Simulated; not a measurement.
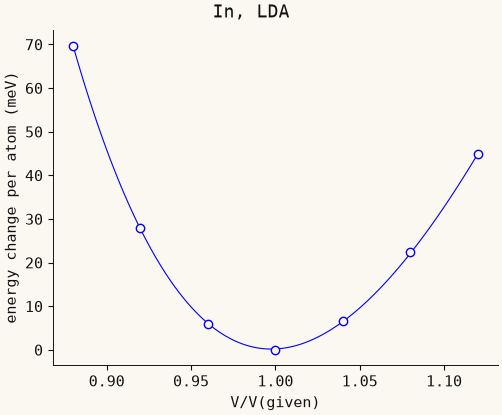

The figure shows the energy change per atom against V/V(given) for In, space group Pm-3m (No. 221).

Structure:
```
In
1.0
     2.97149    0.00000    0.00000
     0.00000    2.97149    0.00000
     0.00000    0.00000    2.97149
In
1
Direct
  0.00000 0.00000 0.00000
```

Method: plane-wave DFT, scalar-relativistic PAW made under PBE with cores redone for the functional, no dispersion; the given relaxed cell is scaled uniformly, energy at zero smearing counts from the unscaled cell, pressure at the given Fermi-Dirac smearing is positive in compression. Level: LDA, no spin polarisation.

- wave cutoff: 420 eV
- smearing width: 0.1 eV
- k mesh: 12×12×12

V(given) is 26.24 Å³/atom.

From this curve and the settings, what does the calculation give for the pressure at the same points?

The pressure falls from 8.15 GPa at V/V(given) 0.88 to −3.81 GPa at 1.12, and changes sign near 1.00.

```
V/V(given)  pressure (GPa)
      0.88            8.15
      0.92            4.76
      0.96            2.06
      1.00           -0.07
      1.04           -1.70
      1.08           -2.90
      1.12           -3.81
```

Time and hardware: 7 timed runs behind this took 0.61 to 1.2 s of wall time each (median 0.73 s), on 2 threads (processor not recorded). The program was a development build.
